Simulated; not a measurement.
**Run report: SiO2, geometry relaxation**

The run: geometry relaxation of SiO2 (3 atoms in the cell). Method and program: DFT, PBE, plane waves, PAW, no spin polarisation.

The structure was made by a generator, so it may or may not be a known phase. Some settings of this run were made unusual or wrong on purpose. Figures and captions count atoms from 1; the log counts them from 0 in places.

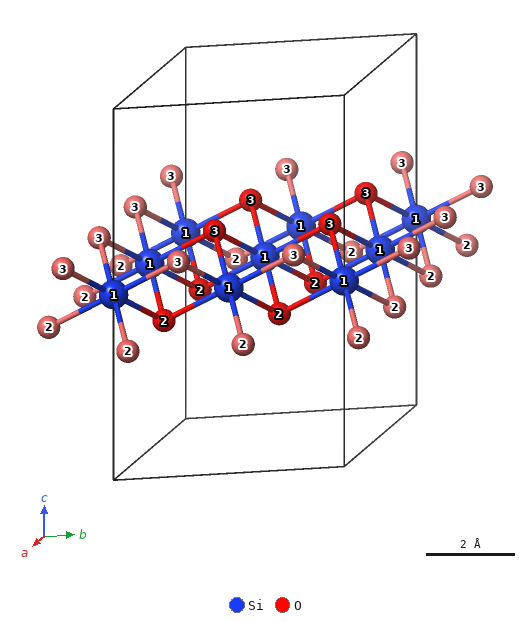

*The input geometry (ball-and-stick view of the 2 × 2 repeat of the cell, with the vacuum cut short, seen slightly off an axis; neighbours outside the cell are drawn fainter; atoms are numbered from 1 in the order of the input).*

Near neighbours in the crystal (not all of them lie inside the picture): Si has 6 O at 1.81 Å; O has 3 Si at 1.81 Å.

## What the run reported

```csv
quantity,value
outcome,converged
electrons treated,16
free energy,−1773.1487 eV
Fermi energy,−8.973 eV
gap on the k-point mesh,6.60 eV
final volume,174.62 Å³
largest force (length of the vector) at the end,under 0.001 eV/Å
hardware,"1 thread of AMD EPYC (Zen 5), 192 GiB of memory available, shared host"
wall time,41 s
peak memory,0.62 GiB
```

## Notes

A setting was made wrong on purpose: a mesh that breaks the symmetry (`kpoints.mp_grid.grid`). It hardly changed the energy here: the run converged to that of the sound run within 1 meV per atom. The program warns: near-symmetries of the structure were not used.

## Input file
```yaml
crystal:
  lattice:
    - [2.6981145165, -0.0367255346, 0.0]
    - [-1.3172171078, 2.3550363434, 0.0]
    - [0.0, 0.0, 27.69393472]
  atoms:
    - { symbol: Si, position: [0.0, 0.0, 0.2888719166] }
    - { symbol: O, position: [0.666671187, 0.3333395139, 0.2558051261] }
    - { symbol: O, position: [0.333328813, 0.6666604861, 0.3219387071] }
  periodic: [true, true, false]
basis:
  ecutwfc: 420
kpoints:
  mp_grid: { grid: [12, 11, 2] }
hamiltonian:
  xc: pbe
scf:
  occupations: { method: fixed }
  max_iter: 50
output:
  forces: true
  eigenvalues: true
  stress: true
relax:
  adjacent_minimum: "off"
  f_tol: 0.001
  max_steps: 60
  cell: { stress_2d_tol: 0.005 }
```

Launched with:
```bash
dft run input.yaml --threads 1 --pin off --max-ram 2560MiB --backend cpu --events-out ev --progress --plain --runs-dir out
```

## What the program printed
```
Warning: 10 symmetry operations that the atoms keep within the bar at which the run's group was sought (crystal.symmetry.tolerance 1.0e-5, or twice it) were not taken beside the 2 unitary ones that the detection took (of a slab, those that keep its plane). If the more symmetric cell is meant, write the vectors of crystal.lattice to more decimals, or, with the positions in fractional coordinates, give it by lengths and angles (which lays the cell in the standard orientation, to which the deck's other Cartesian keys then refer), with the lengths that are meant to be equal typed equal, the angles likewise, and each angle that the symmetry fixes typed at its exact value (of a frozen-density pass: in the run whose state it reads). The detection then takes those 10 too, where the atoms keep them as a group. The lattice (crystal.lattice as typed, or as saved on a frozen-density pass laid at its state's geometry) misses each of them by more than the tolerance, the farthest off changing a squared length by the fraction 4.3e-5. The run does not impose them: its cell is that one, or, where this deck is also told that its lattice was moved onto its group, that cell laid onto the operations that were taken. If the cell is strained on purpose, what lies past the tolerance is rightly left out.
The last accepted step is kept in [file] (removed where the run ends without a failure and the disk answers)
Engine: dft, x86_64-unknown-linux-gnu
Pseudopotentials: kind: paw
Pseudopotential: Si, paw, valence charge 4, recommended cutoff 420 eV (normal), Si.paw
Pseudopotential: O, paw, valence charge 6, recommended cutoff 420 eV (normal), O.paw
Functional definition: PBE
  parameter kappa = 0.804
  parameter beta = 0.06672455060314922
  exchange = pbe_x(kappa = kappa, mu = beta*pi^2/3)
  correlation = pbe_c(beta = beta)
Crystal: 3 atoms, lattice volume = 174.632 Å³
Basis set: ecut = 420 eV, 3459 PW (Γ), exchange–correlation on 40×40×384 points (8 copies of the dense FFT grid, shifted against one another)
Bands: 12, of which v1, the nominal top of the filled ones, is band 8 counted from 1 (7 counted from 0)
Symmetry: 2 space group operations
k-points: 134 of 264
Non-local potential: Si, projectors of the file, l = 0: 2, l = 1: 2, l = 2: 2
Non-local potential: O, projectors of the file, l = 0: 2, l = 1: 2, l = 2: 1
PAW form: soft (Blöchl's): semilocal exchange-correlation on the pseudo side does not see the compensation charge
PAW one-centre angular grid: Si, 110 points (default); XC on 64 Gauss nodes
PAW one-centre angular grid: O, 110 points (default); XC on 64 Gauss nodes
Initial density: superposition of atomic densities (neutral atoms: chi_scale 0, normalization atom), corrected by the library's trained network
Initial wavefunctions: pseudopotential atomic-orbital guess
Functional: x = pbe(κ = 0.804, μ = 0.2195149727645171), c = pbe(β = 0.06672455060314922)
SCF iter   1: F=—  HF=-1773.147754 eV  |F-HF|=—  |Δ(HF+E_count)|=         —  Δρ=1.40e-3  dr2=3.64e-3  ethr=1.77e-3  ⟨swp⟩=8.9  Hψ=14217  notcnv=0  defer=250
preconditioner: auto → none  [insulator: Δε(μ)=6.590 eV  Ē_g=17.695 eV  n_scr=16 (ndim 8)  ℏωp=11.2 eV  f_vac=0.818  ε∞_Penn≈1.4]
SCF iter   2: F=—  HF=-1773.148152 eV  |F-HF|=—  |Δ(HF+E_count)|=   3.97e-4  Δρ=5.78e-4  dr2=2.21e-4  ethr=2.28e-5  ⟨swp⟩=5.7  Hψ=6109  notcnv=0  defer=269
SCF iter   3: F=—  HF=-1773.148500 eV  |F-HF|=—  |Δ(HF+E_count)|=   3.48e-4  Δρ=2.44e-4  dr2=4.30e-5  ethr=1.38e-6  ⟨swp⟩=4.5  Hψ=3719  notcnv=0  defer=268
SCF iter   4: F=—  HF=-1773.148673 eV  |F-HF|=—  |Δ(HF+E_count)|=   1.73e-4  Δρ=6.74e-5  dr2=6.17e-6  ethr=2.69e-7  ⟨swp⟩=5.7  Hψ=4470  notcnv=0  defer=268
SCF iter   5: F=—  HF=-1773.148672 eV  |F-HF|=—  |Δ(HF+E_count)|=   1.43e-6  Δρ=1.50e-5  dr2=1.78e-7  ethr=3.86e-8  ⟨swp⟩=3.3  Hψ=3484  notcnv=0  defer=268
iter 6 did not close the SCF: its close was put off until two iterations running show no level that it waits for move by more than its bar (scf_convergence_deferred on its scf_iter line)
SCF iter   6: F=-1773.148672 eV  HF=-1773.148672 eV  |F-HF|=6.14e-8  |Δ(HF+E_count)|=   7.13e-7  Δρ=8.19e-6  dr2=7.82e-8  ethr=6.25e-10  ⟨swp⟩=28.8  Hψ=23450  notcnv=0
iter 7 did not close the SCF: its close was put off until two iterations running show no level that it waits for move by more than its bar (scf_convergence_deferred on its scf_iter line)
SCF iter   7: F=-1773.148672 eV  HF=-1773.148672 eV  |F-HF|=6.51e-9  |Δ(HF+E_count)|=   1.97e-8  Δρ=2.78e-6  dr2=8.88e-9  ethr=4.88e-10  ⟨swp⟩=6.2  Hψ=9660  notcnv=0
SCF iter   8: F=-1773.148672 eV  HF=-1773.148672 eV  |F-HF|=1.53e-10  |Δ(HF+E_count)|=   2.05e-9  Δρ=4.44e-7  dr2=2.24e-10  ethr=5.55e-11  ⟨swp⟩=5.8  Hψ=9063  notcnv=0
SCF 1 converged in 8 iterations: F = -1773.148672 eV  dr2 = 2.24e-10
  greatest PAW one-centre occupation: 0.866 electrons in one spin orbital (limit 2), on the O atom at site 2 (counted from 0), in its partial waves of l = 0
relax step   1: F+E_penalty+E_count = -1773.14867245 eV  Δ(F+E_penalty+E_count) = +0.000e0 eV  max|allowed force component| = 3.603e-4 eV/Å  Δτ_max = 0.0000 Å  P = -0.009 N/m  Ω = 174.632 Å³  fix = [c, alpha, beta]  reactions: c +0.000 N/m; alpha +0.000, beta +0.000 N/m/rad  (8 SCF iters, dr2 threshold 1.00e-7 eV, accepted)
Crystal: 3 atoms, lattice volume = 174.627 Å³
Initial density: handed on by an earlier stage of this run
Initial wavefunctions: those handed on with the density
iter 1 solved again at ethr=5.14e-11 eV; its pass at ethr=3.10e-3 eV (dr2=8.23e-9 eV) is discarded
SCF iter   1: F=—  HF=-1773.148740 eV  |F-HF|=—  |Δ(HF+E_count)|=         —  Δρ=2.50e-6  dr2=7.52e-9  ethr=5.14e-11  ⟨swp⟩=5.2  Hψ=11160  notcnv=0
preconditioner: auto → none  [insulator: Δε(μ)=6.600 eV  Ē_g=17.794 eV  n_scr=16 (ndim 8)  ℏωp=11.2 eV  f_vac=0.816  ε∞_Penn≈1.4]
SCF iter   2: F=—  HF=-1773.148677 eV  |F-HF|=—  |Δ(HF+E_count)|=   6.27e-5  Δρ=1.35e-6  dr2=1.86e-9  ethr=4.70e-11  ⟨swp⟩=3.4  Hψ=3362  notcnv=0
SCF iter   3: F=—  HF=-1773.148677 eV  |F-HF|=—  |Δ(HF+E_count)|=  5.34e-10  Δρ=5.03e-7  dr2=2.25e-10  ethr=1.16e-11  ⟨swp⟩=3.6  Hψ=3595  notcnv=0
SCF iter   4: F=-1773.148677 eV  HF=-1773.148677 eV  |F-HF|=1.39e-11  |Δ(HF+E_count)|=  3.93e-11  Δρ=1.55e-7  dr2=2.18e-11  ethr=1.32e-12  ⟨swp⟩=9.8  Hψ=12759  notcnv=0
SCF 2 converged in 4 iterations: F = -1773.148677 eV  dr2 = 2.18e-11
relax step   2: F+E_penalty+E_count = -1773.14867685 eV  Δ(F+E_penalty+E_count) = -4.403e-6 eV  max|allowed force component| = 4.564e-4 eV/Å  Δτ_max = 0.0000 Å  P = -0.005 N/m  Ω = 174.627 Å³  energy of the carried Pulay correction = +4.324e-6 eV  fix = [c, alpha, beta]  reactions: c -0.000 N/m; alpha -0.000, beta +0.000 N/m/rad  (4 SCF iters, dr2 threshold 2.11e-10 eV, accepted)
Crystal: 3 atoms, lattice volume = 174.622 Å³
iter 1 solved again at ethr=1.61e-10 eV; its pass at ethr=3.10e-3 eV (dr2=2.58e-8 eV) is discarded
SCF iter   1: F=—  HF=-1773.148744 eV  |F-HF|=—  |Δ(HF+E_count)|=         —  Δρ=3.60e-6  dr2=1.89e-8  ethr=1.61e-10  ⟨swp⟩=3.8  Hψ=9667  notcnv=0
SCF iter   2: F=—  HF=-1773.148681 eV  |F-HF|=—  |Δ(HF+E_count)|=   6.27e-5  Δρ=1.62e-6  dr2=2.88e-9  ethr=1.18e-10  ⟨swp⟩=3.7  Hψ=3571  notcnv=0
SCF iter   3: F=—  HF=-1773.148681 eV  |F-HF|=—  |Δ(HF+E_count)|=  8.23e-10  Δρ=5.09e-7  dr2=2.13e-10  ethr=1.80e-11  ⟨swp⟩=3.5  Hψ=3399  notcnv=0
SCF iter   4: F=-1773.148681 eV  HF=-1773.148681 eV  |F-HF|=1.64e-11  |Δ(HF+E_count)|=  4.02e-11  Δρ=1.57e-7  dr2=1.86e-11  ethr=1.00e-12  ⟨swp⟩=10.0  Hψ=12970  notcnv=0
SCF 3 converged in 4 iterations: F = -1773.148681 eV  dr2 = 1.86e-11
relax step   3: F+E_penalty+E_count = -1773.14868119 eV  Δ(F+E_penalty+E_count) = -4.345e-6 eV  max|allowed force component| = 2.813e-5 eV/Å  Δτ_max = 0.0000 Å  P = +0.000 N/m  Ω = 174.622 Å³  energy of the carried Pulay correction = +8.638e-6 eV  fix = [c, alpha, beta]  reactions: c +0.000 N/m; alpha +0.000, beta +0.000 N/m/rad  (4 SCF iters, dr2 threshold 5.22e-11 eV, accepted)
Initial wavefunctions: pseudopotential atomic-orbital guess (no wavefunctions were taken with the density)
iter 1 solved again at ethr=8.89e-7 eV; its pass at ethr=3.10e-3 eV (dr2=1.42e-4 eV) is discarded
SCF iter   1: F=—  HF=-1773.148735 eV  |F-HF|=—  |Δ(HF+E_count)|=         —  Δρ=1.49e-6  dr2=4.31e-9  ethr=8.89e-7  ⟨swp⟩=6.4  Hψ=21932  notcnv=0  defer=269
eigensolver tolerance schedule: the retry pair's looser diagonalisation over-reported the residual by 33018.52 of it (diagonalisation noise at an unbounded share of the residual, at the tolerance the schedule requests for it); recorded, not acted on — ethr = c·dr2/N_el stays at c = 1.0e-1
preconditioner: auto → none  [insulator: Δε(μ)=6.600 eV  Ē_g=17.802 eV  n_scr=16 (ndim 8)  ℏωp=11.2 eV  f_vac=0.816  ε∞_Penn≈1.4]
SCF iter   2: F=—  HF=-1773.148673 eV  |F-HF|=—  |Δ(HF+E_count)|=   6.25e-5  Δρ=1.41e-6  dr2=4.71e-9  ethr=2.69e-11  ⟨swp⟩=7.0  Hψ=7155  notcnv=0  defer=268
SCF iter   3: F=—  HF=-1773.148673 eV  |F-HF|=—  |Δ(HF+E_count)|=   1.32e-9  Δρ=6.34e-7  dr2=8.54e-10  ethr=2.69e-11  ⟨swp⟩=2.9  Hψ=2529  notcnv=0  defer=268
SCF iter   4: F=—  HF=-1773.148673 eV  |F-HF|=—  |Δ(HF+E_count)|=  1.80e-10  Δρ=4.62e-7  dr2=3.77e-10  ethr=5.34e-12  ⟨swp⟩=2.3  Hψ=2375  notcnv=0  defer=268
SCF iter   5: F=—  HF=-1773.148673 eV  |F-HF|=—  |Δ(HF+E_count)|=  7.89e-11  Δρ=1.65e-7  dr2=3.53e-11  ethr=2.36e-12  ⟨swp⟩=2.7  Hψ=2837  notcnv=0  defer=268
SCF iter   6: F=—  HF=-1773.148673 eV  |F-HF|=—  |Δ(HF+E_count)|=  4.32e-12  Δρ=9.46e-8  dr2=2.00e-11  ethr=2.21e-13 (applied; sched 1.00e-12)  ⟨swp⟩=2.1  Hψ=2296  notcnv=0  defer=268
SCF iter   7: F=—  HF=-1773.148673 eV  |F-HF|=—  |Δ(HF+E_count)|=  9.32e-12  Δρ=4.95e-8  dr2=4.24e-12  ethr=1.25e-13 (applied; sched 1.00e-12)  ⟨swp⟩=2.4  Hψ=2597  notcnv=0  defer=268
SCF iter   8: F=—  HF=-1773.148673 eV  |F-HF|=—  |Δ(HF+E_count)|=  9.09e-13  Δρ=2.70e-8  dr2=1.55e-12  ethr=2.65e-14 (applied; sched 1.00e-12)  ⟨swp⟩=2.3  Hψ=2492  notcnv=0  defer=268
SCF iter   9: F=-1773.148673 eV  HF=-1773.148673 eV  |F-HF|=1.82e-12  |Δ(HF+E_count)|=  6.82e-12  Δρ=1.01e-8  dr2=1.72e-13  ethr=1.00e-12  ⟨swp⟩=24.2  Hψ=21500  notcnv=0
SCF 4 converged in 9 iterations: F = -1773.148673 eV  dr2 = 1.72e-13
relax step   4: F+E_penalty+E_count = -1773.14867263 eV  Δ(F+E_penalty+E_count) = +8.568e-6 eV  max|allowed force component| = 2.838e-5 eV/Å  Δτ_max = 0.0000 Å  P = -0.000 N/m  Ω = 174.622 Å³  fix = [c, alpha, beta]  reactions: c -0.000 N/m; alpha +0.000, beta +0.000 N/m/rad  stress off target by 3.72e-4 N/m on what of the cell is left free  SCF on the basis re-selected at this cell (its energy is not comparable with the rows above)  (9 SCF iters)
```

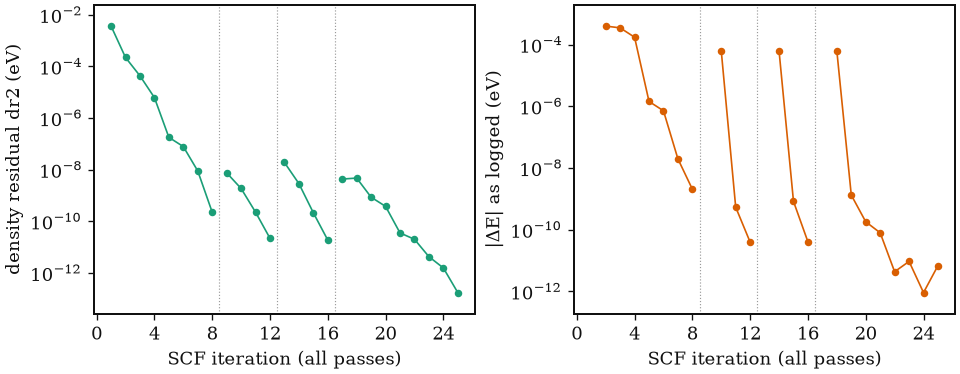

*Convergence of the self-consistent field: density residual dr2 and size of the energy change against the SCF iteration. The dotted lines part the SCF passes of the relaxation: geometry steps, rejected trials and re-solves on a re-selected basis.*

The passes take 8, 4, 4 and 9 iterations.

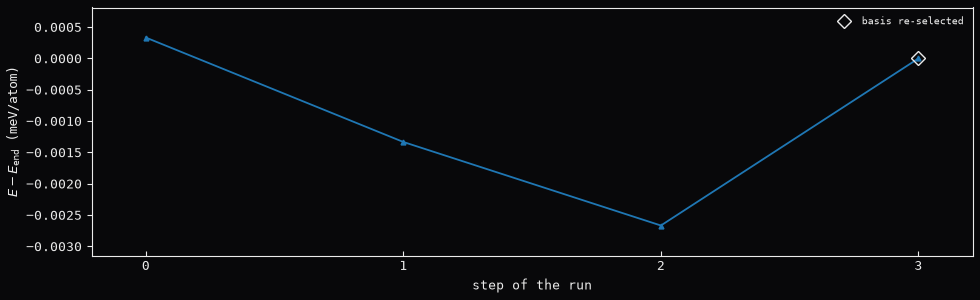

*Progress of the relaxation, step by step (the first geometry is step 0 here and step 1 in the log).*

Over 2 geometry steps the energy falls by next to nothing (0.0 meV per atom). The largest force component goes from 0.00036 to under 0.0001 eV/Å. The atoms keep their places (all moves are under 0.005 Å). The cell doesn't change. A last SCF at the same geometry on a re-selected plane-wave basis shifts the energy by +0.0 meV per atom.

```
basis re-selected at this cell: Δ(F+E_penalty+E_count) = +8.568e-6 eV, ΔP = -0.000 N/m vs the last step (what re-selecting the basis moved, of the pressure what is left beyond the Pulay correction that the steps carried, after the strain that the cell walked since its last selection, with what the two solves' SCF thresholds leave and, on support functions, any second-order correction that the steps lacked; it is no measure of the basis error at this ecutwfc). This SCF's stress stands 3.72e-4 N/m from its target on what of the cell is left free (relax.cell.stress_2d_tol is 5.00e-3 N/m) and its largest allowed force component is 2.84e-5 eV/Å (relax.f_tol is 1.00e-3 eV/Å): within both
SCF converged after 9 iterations
Free energy (F): -1773.148673 eV
Harris-Foulkes:  -1773.148673 eV  (|F-HF|=1.82e-12)
Internal energy: -1773.148673 eV  (E = F + TS)
E sigma→0 (E₀):  -1773.148673 eV
Fermi energy:    -8.972977 eV
--- Per-component energies (eV) ---
  E_band       = -254.065254
  E_kinetic    = 403.954080
  E_local      = -22236.391039  (includes V_loc(G=0)·N_el)
  E_nonlocal   = 117.822795
  E_hartree    = 10887.452541
  E_xc         = -205.699268
  E_vxc        = -239.303882  (∫ρ·V_xc dr)
  E_paw        = -829.782613  (= ΣΔE_a)
  E_vpaw       = -75.057303  (= ΣTr[D̂ρ^β])
  E_aug_tail   = 0.005037  (compensation charges beyond the density's cutoff)
  E_ewald      = 10089.489794
  E_smearing   = -0.000000  (= −TS)
  E_closure    = 0.000000  (closes the sum)
  Σ components = -1773.148673   (vs F -1773.148673, Δ=0.00e0)
--- Forces (eV/Å), atoms counted from 1 ---
  atom   1  Si     0.00000000     0.00000000     0.00000000
  atom   2  O     -0.00002812    -0.00002838    -0.00001976
  atom   3  O      0.00002812     0.00002838     0.00001976
  max |Σ_I F_I| component: 0.00e0 eV/Å
--- 2D stress c σ (N/m, compression-positive) ---
       -0.000033      -0.000295       0.000000
       -0.000295      -0.000115      -0.000000
        0.000000      -0.000000       0.000000
  P = ½ c Tr σ = -0.0001 N/m
--- Band table (eV; the first three rows and the last of 134) ---
  k-point 0: bands = ["-29.9338", "-26.2077", "-13.4488", "-10.8947", "-10.8947", "-9.8378", "-9.8378", "-9.5401", "-2.3727", "-0.5911 (-0.5913°)", "-0.1875", "-0.0820"]
  k-point 1: bands = ["-29.9338", "-26.2077", "-13.4488", "-10.8947", "-10.8947", "-9.8379", "-9.8379", "-9.5401", "-2.3727", "-0.5911 (-0.5913°)", "-0.1875", "-0.0819"]
  k-point 2: bands = ["-29.7910", "-26.1511", "-13.3949", "-11.6903", "-11.1057", "-10.2862", "-9.8168", "-9.2555", "-1.8682", "-0.2847 (-0.2855°)", "0.1277", "0.1513"]
  k-point 133: bands = ["-27.1662", "-26.0753", "-16.8717", "-14.9848", "-12.7720", "-10.7182", "-10.2112", "-9.6974", "-0.7768", "1.5853", "3.8029", "5.2973"]
  ° read free of the cell's end (the report's vacuum.weakly_bound_levels)
--- Relaxed structure (3 steps of the walk, 3 accepted, 1 SCFs on fresh bases) ---
  F+E_penalty+E_count = -1773.14867263 eV   max|allowed force component| = 2.838e-5 eV/Å   (the final SCF, on the basis selected at the relaxed cell)
  cell:  # Å, volume = 174.6217 Å³
    - [2.698056192962352, -0.036738272692758374, -2.0660148395645432e-117]
    - [-1.3172008449856207, 2.354956095293011, 4.052381749200505e-117]
    - [-2.0715014990463056e-116, 3.606747884258864e-116, 27.69393472]
  atoms:
    - { symbol: Si, position: [2.0912479607812045e-133, -7.044203657368268e-133, 0.2888719166] }
    - { symbol: O, position: [0.6666676484849131, 0.3333337653148777, 0.2558048761498618] }
    - { symbol: O, position: [0.3333323515150869, 0.6666662346851222, 0.3219389570501382] }
```

## Trajectory as extended XYZ (Å, eV, eV/Å), 4 frames, from step=1 to step=4
```
3
Lattice="2.6981 -0.0367 0.0000 -1.3172 2.3550 0.0000 0.0000 0.0000 27.6939" Properties=species:S:1:pos:R:3:forces:R:3 step=1 energy=-1773.14867
Si    0.0000    0.0000    8.0000    0.0000   0.0000   0.0000
O     1.3597    0.7605    7.0842    0.0000  -0.0003   0.0004
O     0.0212    1.5578    8.9157    0.0000   0.0003  -0.0004
3
Lattice="2.6981 -0.0367 0.0000 -1.3172 2.3550 0.0000 0.0000 0.0000 27.6939" Properties=species:S:1:pos:R:3:forces:R:3 step=2 energy=-1773.14868
Si    0.0000    0.0000    8.0000    0.0000   0.0000   0.0000
O     1.3597    0.7605    7.0842   -0.0001   0.0000   0.0005
O     0.0212    1.5577    8.9158    0.0001   0.0000  -0.0005
3
Lattice="2.6981 -0.0367 0.0000 -1.3172 2.3550 0.0000 0.0000 0.0000 27.6939" Properties=species:S:1:pos:R:3:forces:R:3 step=3 energy=-1773.14868
Si    0.0000    0.0000    8.0000    0.0000   0.0000   0.0000
O     1.3596    0.7605    7.0842    0.0000   0.0000   0.0000
O     0.0212    1.5577    8.9158    0.0000   0.0000   0.0000
3
Lattice="2.6981 -0.0367 0.0000 -1.3172 2.3550 0.0000 0.0000 0.0000 27.6939" Properties=species:S:1:pos:R:3:forces:R:3 step=4 energy=-1773.14867
Si    0.0000    0.0000    8.0000    0.0000   0.0000   0.0000
O     1.3596    0.7605    7.0842    0.0000   0.0000   0.0000
O     0.0212    1.5577    8.9158    0.0000   0.0000   0.0000
```
